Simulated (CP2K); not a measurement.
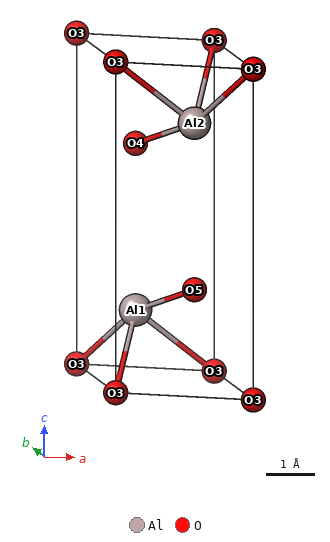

**Figure 1.** The input geometry (ball-and-stick view of the cell of the calculation, seen slightly off an axis; atoms are numbered from 1 in the order of the input). An atom can appear more than once, as a periodic image. Near neighbours in the periodic cell (some may lie outside the picture): Al has 6 O at 1.85 to 2.22 Å; O has 6 Al at 2.22 Å; O has 3 Al at 1.85 Å.

**Al₂O₃: single-point calculation**

Al₂O₃ (P-3m1, 5 atoms in the cell), computed with DFT, PBE, Gaussian and plane waves, basis DZVP-MOLOPT-SR-GTH, GTH potentials (CP2K 2026.2).

The structure was built on a prototype by a generator. The geometry comes from this level: r2SCAN (a point of a series of volumes). It belongs to a series of runs on one base structure; here: volume +12%.

## The program's output
```
zx1ily

 CP2K| version string:                                       CP2K version 2026.2
 CP2K|            -lib tblite libvori libbqb
 CP2K| Input file name                                                   run.inp

 GLOBAL| Force Environment number                                              1
 GLOBAL| Cholesky decomposition library                                ScaLAPACK
 GLOBAL| Direct generalized diagonalization requested                          F
 GLOBAL| Matrix multiplication library                                 ScaLAPACK

 GENERATE|  Preliminary Number of Bonds generated:                             0
 GENERATE|  Achieved consistency in connectivity generation.

 *******************************************************************************
 *******************************************************************************
 **                                                                           **
 **     #####                         ##              ##                      **
 **    ##   ##            ##          ##              ##                      **
 **   ##     ##                       ##            ######                    **
 **   ##     ##  ##   ##  ##   #####  ##  ##   ####   ##    #####    #####    **
 **   ##     ##  ##   ##  ##  ##      ## ##   ##      ##   ##   ##  ##   ##   **
 **   ##  ## ##  ##   ##  ##  ##      ####     ###    ##   ######   ######    **
 **    ##  ###   ##   ##  ##  ##      ## ##      ##   ##   ##       ##        **
 **     #######   #####   ##   #####  ##  ##  ####    ##    #####   ##        **
 **           ##                                                    ##        **
 **                                                                           **
 **                                                ... make the atoms dance   **
 **                                                                           **
 **                      J. Chem. Phys. 152, 194103 (2020)                    **
 **                                                                           **
 *******************************************************************************

 TOTAL NUMBERS AND MAXIMUM NUMBERS

  Total number of            - Atomic kinds:                                   2
                             - Atoms:                                          5
                             - Shell sets:                                     5
                             - Shells:                                        25
                             - Primitive Cartesian functions:                 23
                             - Cartesian basis functions:                     70
                             - Spherical basis functions:                     65

  Maximum angular momentum of- Orbital basis functions:                        2
                             - Local part of the GTH pseudopotential:          2
                             - Non-local part of the GTH pseudopotential:      2

 SCF PARAMETERS         Density guess:                                    ATOMIC
                        --------------------------------------------------------
                        max_scf:                                              80
                        max_scf_history:                                       0
                        max_diis:                                              4
                        --------------------------------------------------------
                        eps_scf:                                        1.00E-06
                        eps_scf_history:                                0.00E+00
                        eps_diis:                                       1.00E-01
                        eps_eigval:                                     1.00E-05
                        --------------------------------------------------------
                        level_shift [a.u.]:                             0.000000
                        added MOs                                        11    0
                        --------------------------------------------------------
                        Mixing method:                            BROYDEN_MIXING
                                                charge density mixing in g-space
                        --------------------------------------------------------
                        Smear method:                                FERMI_DIRAC
                        Electronic temperature [K]:                        232.0
                        Electronic temperature [a.u.]:                  7.35E-04
                        Accuracy threshold:                             1.00E-10
                        --------------------------------------------------------
                        No outer SCF

 Extrapolation method: initial_guess

 Number of electrons:                                                         24
 Number of occupied orbitals:                                                 12
 Number of molecular orbitals:                                                23

 Number of orbital functions:                                                 65
 Number of independent orbital functions:                                     65

 SCF WAVEFUNCTION OPTIMIZATION

  ------------------------------------------------------------------------------
     1 NoMix/Diag. 0.30E+00    1.5     1.59353451       -52.6728118056 -5.27E+01
     2 Broy./Diag. 0.30E+00    1.7     0.22482066       -48.2156021059  4.46E+00
     3 Broy./Diag. 0.30E+00    1.7     0.07885536       -51.9907422602 -3.78E+00
     4 Broy./Diag. 0.30E+00    1.8     0.00707485       -52.6009228098 -6.10E-01
     5 Broy./Diag. 0.30E+00    1.7     0.00543576       -52.4771724270  1.24E-01
     6 Broy./Diag. 0.30E+00    1.7     0.00062213       -52.5306763476 -5.35E-02
     7 Broy./Diag. 0.30E+00    1.7     0.00060264       -52.5397397021 -9.06E-03
     8 Broy./Diag. 0.30E+00    1.7     0.00002413       -52.5384513517  1.29E-03
     9 Broy./Diag. 0.30E+00    1.7     0.00002847       -52.5386579541 -2.07E-04
    10 Broy./Diag. 0.30E+00    1.7     0.00000269       -52.5387879700 -1.30E-04
    11 Broy./Diag. 0.30E+00    1.8     0.00000306       -52.5388027447 -1.48E-05
    12 Broy./Diag. 0.30E+00    1.8     0.00000045       -52.5387965317  6.21E-06

  *** SCF run converged in    12 steps ***

  Electronic density on regular grids:        -23.9999999973        0.0000000027
  Core density on regular grids:               23.9999999981       -0.0000000019
  Total charge density on r-space grids:        0.0000000008
  Total charge density g-space grids:           0.0000000008

  Overlap energy of the core charge distribution:               0.00000000026075
  Self energy of the core charge distribution:               -135.86241290795175
  Core Hamiltonian energy:                                     38.17842800239433
  Hartree energy:                                              57.51830675612000
  Exchange-correlation energy:                                -12.37311838249937
  Electronic entropic energy:                                  -0.00000000000000
  Fermi energy:                                                 0.21597933009306

  Total energy:                                               -52.53879653167605
  Total energy (extrapolated to T->0):                        -52.53879653167605

 ENERGY| Total FORCE_EVAL ( QS ) energy [hartree]            -52.538792304691547

 FORCES| Atomic forces [hartree/bohr]
 FORCES|   Atom     x               y               z               |f|
 FORCES|      1  2.67178394E-08 -1.23673294E-07  4.32592070E-03   4.32592070E-03
 FORCES|      2 -2.67182234E-08  9.03461507E-08 -4.32586074E-03   4.32586075E-03
 FORCES|      3  4.86830114E-13 -6.83331137E-09 -6.97536106E-08   7.00875191E-08
 FORCES|      4 -7.06142119E-08  9.11759365E-08  1.61958701E-02   1.61958701E-02
 FORCES|      5  7.06137930E-08 -5.09223567E-08 -1.61958637E-02   1.61958637E-02
 FORCES| Sum    -3.16019072E-13  9.31249683E-11 -3.36281434E-09
 FORCES| Total atomic force                                       3.36410355E-09

 STRESS| Analytical stress tensor [bar]
 STRESS|                        x                   y                   z
 STRESS|      x       -1.60951636818E+05  -1.16831871186E+01   3.98882833136E-01
 STRESS|      y       -1.16831871186E+01  -1.60964094314E+05  -7.90002273583E-01
 STRESS|      z        3.98882833136E-01  -7.90002273583E-01  -8.19923874484E+04
 STRESS| 1/3 Trace                                            -1.34636039527E+05
 STRESS| Determinant                                          -2.12421239180E+15

 STRESS| Eigenvectors and eigenvalues of the analytical stress tensor [bar]
 STRESS|                        1                   2                   3
 STRESS| Eigenvalues  -1.60971105439E+05  -1.60944625703E+05  -8.19923874385E+04
 STRESS|      x           0.514561054798      0.857453742694      0.000005053236
 STRESS|      y           0.857453742688     -0.514561054735     -0.000010004359
 STRESS|      z           0.000005978077     -0.000009480770      0.999999999937
```

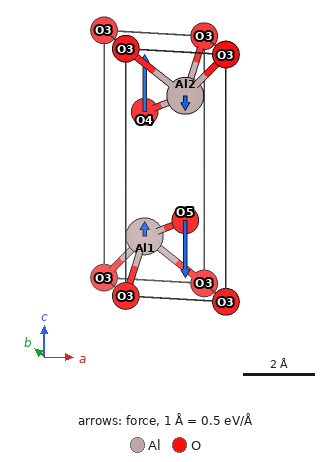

**Figure 2.** Forces on the atoms as blue arrows (ball-and-stick view of the cell of the calculation, seen slightly off an axis; atoms are numbered from 1 in the order of the input). The largest act on O4, O5 (0.83 eV/Å). The geometry is not a stationary point of this energy.

This output came from the following input.

## Input file
```
&GLOBAL
 PROJECT run
 RUN_TYPE ENERGY_FORCE
 PRINT_LEVEL LOW
&END GLOBAL
&FORCE_EVAL
 METHOD QS
 STRESS_TENSOR ANALYTICAL
 &DFT
  BASIS_SET_FILE_NAME BASIS_MOLOPT
  POTENTIAL_FILE_NAME GTH_POTENTIALS
  &QS
   EXTRAPOLATION USE_GUESS
  &END QS
  &MGRID
   CUTOFF 500
   REL_CUTOFF 50
  &END MGRID
  &XC
   &XC_FUNCTIONAL PBE
   &END XC_FUNCTIONAL
  &END XC
  &KPOINTS
   SCHEME MONKHORST-PACK 9 9 5
   SYMMETRY F
   FULL_GRID F
  &END KPOINTS
  &SCF
   ADDED_MOS 11
   EPS_SCF 1e-6
   MAX_SCF 80
   &DIAGONALIZATION
   &END DIAGONALIZATION
   &MIXING
    METHOD BROYDEN_MIXING
    ALPHA 0.3
   &END MIXING
   &SMEAR
    METHOD FERMI_DIRAC
    ELECTRONIC_TEMPERATURE [K] 232
   &END SMEAR
   &PRINT
    &ITERATION_INFO
    &END ITERATION_INFO
   &END PRINT
  &END SCF
 &END DFT
 &SUBSYS
  &CELL
   A 2.97440810 0.00000000 0.00000000
   B -1.48720405 2.57591298 0.00000000
   C -0.00000000 -0.00000000 7.09635327
  &END CELL
  &COORD
   SCALED
   Al 0.33333333 0.66666667 0.19934084
   Al 0.66666667 0.33333333 0.80065916
   O -0.00000000 0.00000000 -0.00000000
   O 0.33333333 0.66666667 0.70320664
   O 0.66666667 0.33333333 0.29679336
  &END COORD
  &KIND Al
   BASIS_SET DZVP-MOLOPT-SR-GTH
   POTENTIAL GTH-PBE
  &END KIND
  &KIND O
   BASIS_SET DZVP-MOLOPT-SR-GTH
   POTENTIAL GTH-PBE
  &END KIND
 &END SUBSYS
 &PRINT
  &STRESS_TENSOR
  &END STRESS_TENSOR
  &FORCES
  &END FORCES
 &END PRINT
&END FORCE_EVAL
```

Command:
```bash
cp2k.psmp -i run.inp
```

## Results in brief

```csv
quantity,value
outcome,converged
space group (tolerance 0.01 Å),P-3m1 (164)
free energy,−1429.6534 eV
pressure,−13.46 GPa
largest force (length of the vector),0.833 eV/Å
hardware,"2 threads of Arm Neoverse V2, 24 GiB of memory available, shared host"
wall time,23 s (CPU time 35 s)
peak memory,0.32 GiB
```

## Remarks

The cell is under a tension of 13.5 GPa at this level, so it is not at its equilibrium volume.
